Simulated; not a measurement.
# Mending a single-point calculation on MoSe₂

System: MoSe₂ (P-3m1, 3 atoms in the cell).
Method of run A: DFT, r2SCAN, plane waves, PAW.

The structure was built on a prototype by a generator. The geometry comes from this level: r2scan-rvv10. Text and figures count atoms from 1; the logs count them from 0 in places.

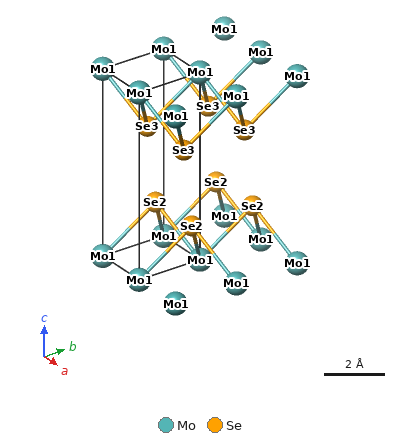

**Figure 1.** The structure as given in the input (ball-and-stick view of the cell of the calculation, repeated 2 × 2 × 1, seen slightly off an axis; atoms are numbered from 1 in the order of the input). Near neighbours in the crystal (not all of them lie inside the picture): Mo has 6 Se at 2.54 Å; Se has 3 Mo at 2.54 Å.

**Input file, run A**
```yaml
crystal:
  lattice:
    - [3.3028517916, 0.0, 0.0]
    - [-1.6514258958, 2.8603535564, 0.0]
    - [0.0, 0.0, 6.5200580427]
  atoms:
    - { symbol: Mo, position: [0.0, 0.0, 0.0] }
    - { symbol: Se, position: [0.3333333333, 0.6666666667, 0.2584225787] }
    - { symbol: Se, position: [0.6666666667, 0.3333333333, 0.7415774213] }
kpoints:
  mp_grid: { grid: [0, 4, 4] }
hamiltonian:
  xc: r2scan
scf:
  occupations: { method: fermi_dirac, width: 0.02 }
  n_extra_bands: 4
output:
  forces: true
  stress: true
  eigenvalues: true
```

Launched with:
```bash
dft run input.yaml --threads 4 --pin off --max-ram 3686MiB --backend cpu --events-out ev --progress --plain --runs-dir out
```

Hardware: 4 threads of Arm Neoverse N1, 90 GiB of memory available, shared host.

**Output (run A)**
```
Error: invalid value for `kpoints.mp_grid.grid`: each dimension must be in 1..=255
```

What went wrong, and how is the input to be mended?

Answer. Some settings of this run were drawn to be unusual or wrong. The program refused the input: “invalid value for `kpoints.mp_grid.grid`: each dimension must be in 1..=255”

A run of the same system that converges differs from this input as follows (lines with − go, lines with + come):
```diff
-  mp_grid: { grid: [0, 4, 4] }
+  mp_grid: { grid: [6, 6, 4] }
```

**Output, shortened to warnings, some set-up lines, iterations and results (run B)**
```
Basis set: ecut = 500 eV, 1535 PW (Γ), exchange–correlation on 100×100×192 points (64 copies of the dense FFT grid, shifted against one another)
Symmetry: 12 space group operations
k-points: 24 of 144
Initial density: superposition of atomic densities (neutral atoms: chi_scale 0, normalization atom), corrected by the library's trained network
[...]
SCF iter   1: F=—  HF=-15925.332119 eV  |F-HF|=—  |Δ(HF+E_count)|=         —  Δρ=1.36e-2  dr2=3.23e-1  dr2_τ=3.39e-2  ethr=1.77e-3  ⟨swp⟩=6.2  Hψ=2571  notcnv=0
SCF iter   2: F=—  HF=-15925.401839 eV  |F-HF|=—  |Δ(HF+E_count)|=   6.97e-2  Δρ=1.78e-2  dr2=6.42e-1  dr2_τ=5.24e-2  ethr=7.02e-4  ⟨swp⟩=2.5  Hψ=1117  notcnv=0  defer=1
SCF iter   3: F=—  HF=-15925.326032 eV  |F-HF|=—  |Δ(HF+E_count)|=   7.58e-2  Δρ=3.81e-3  dr2=2.59e-2  dr2_τ=7.64e-5  ethr=7.02e-4  ⟨swp⟩=2.0  Hψ=849  notcnv=0  defer=1
SCF iter   4: F=—  HF=-15925.323105 eV  |F-HF|=—  |Δ(HF+E_count)|=   2.93e-3  Δρ=3.12e-4  dr2=1.15e-4  dr2_τ=4.66e-6  ethr=5.64e-5  ⟨swp⟩=2.0  Hψ=858  notcnv=0  defer=1
SCF iter   5: F=—  HF=-15925.323142 eV  |F-HF|=—  |Δ(HF+E_count)|=   3.73e-5  Δρ=9.29e-5  dr2=4.98e-6  dr2_τ=7.32e-7  ethr=2.49e-7  ⟨swp⟩=2.3  Hψ=930  notcnv=0  defer=1
SCF iter   6: F=—  HF=-15925.323146 eV  |F-HF|=—  |Δ(HF+E_count)|=   3.93e-6  Δρ=2.85e-5  dr2=5.36e-7  dr2_τ=5.55e-8  ethr=1.08e-8  ⟨swp⟩=2.0  Hψ=941  notcnv=0  defer=1
SCF iter   7: F=-15925.323147 eV  HF=-15925.323146 eV  |F-HF|=4.34e-8  |Δ(HF+E_count)|=   7.42e-7  Δρ=7.00e-6  dr2=2.56e-8  dr2_τ=2.87e-9  ethr=2.17e-10  ⟨swp⟩=6.3  Hψ=2976  …
SCF 1 converged in 7 iterations: F = -15925.323147 eV  dr2 = 2.56e-8
SCF converged after 7 iterations
Free energy (F): -15925.323147 eV
Harris-Foulkes:  -15925.323146 eV  (|F-HF|=4.34e-8)
Internal energy: -15925.321580 eV  (E = F + TS)
E sigma→0 (E₀):  -15925.322363 eV
Entropy (-TS):   -0.001566 eV (-0.522 meV/atom)
Fermi energy:    12.523071 eV
--- Per-component energies (eV) ---
  E_band       = -866.717691
  E_kinetic    = 678.262813
  E_local      = -5922.115605  (includes V_loc(G=0)·N_el)
  E_nonlocal   = -1046.800674
  E_hartree    = 2798.220358
  E_xc         = -375.370167
  E_vxc        = -467.970706  (∫ρ·V_xc dr)
  E_paw        = -7067.859277  (= ΣΔE_a)
  E_vpaw       = 268.211643  (= ΣTr[D̂ρ^β])
  E_aug_tail   = -0.000408  (compensation charges beyond the density's cutoff)
  E_vtau       = 27.257196  (kinetic-family band-sum trace: ∫τ·v_τ [+ j·A + Jᵃ·Aᵃ] dr)
  E_ewald      = -4985.907876
  E_core_change = -3.750744  (= ΣΔE_core)
  E_smearing   = -0.001566  (= −TS)
  E_closure    = -0.000000  (closes the sum)
  Σ components = -15925.323147   (vs F -15925.323147, Δ=0.00e0)
--- Forces (eV/Å), atoms counted from 1 ---
  atom   1  Mo     0.00000000    -0.00000000     0.00000000
  atom   2  Se    -0.00000000    -0.00000000    -0.03072089
  atom   3  Se     0.00000000     0.00000000     0.03072089
  max |Σ_I F_I| component: 5.78e-19 eV/Å
--- Stress (GPa, compression-positive) ---
        1.114814      -0.000000       0.000000
       -0.000000       1.114814      -0.000000
        0.000000      -0.000000       1.660204
  P = ⅓ Tr σ = 1.2966 GPa (12.966 kbar)
```

**The two runs side by side**

```csv
quantity,run A,run B
outcome,refused,converged
free energy per atom (eV),–,−5308.4410
gap on the mesh (eV),–,0.00
pressure (GPa),–,1.30
volume per atom (Å³),–,20.53
largest force (eV/Å),–,0.031
SCF iterations,–,7
irreducible k-points,–,24
plane waves at Γ,–,1535
```
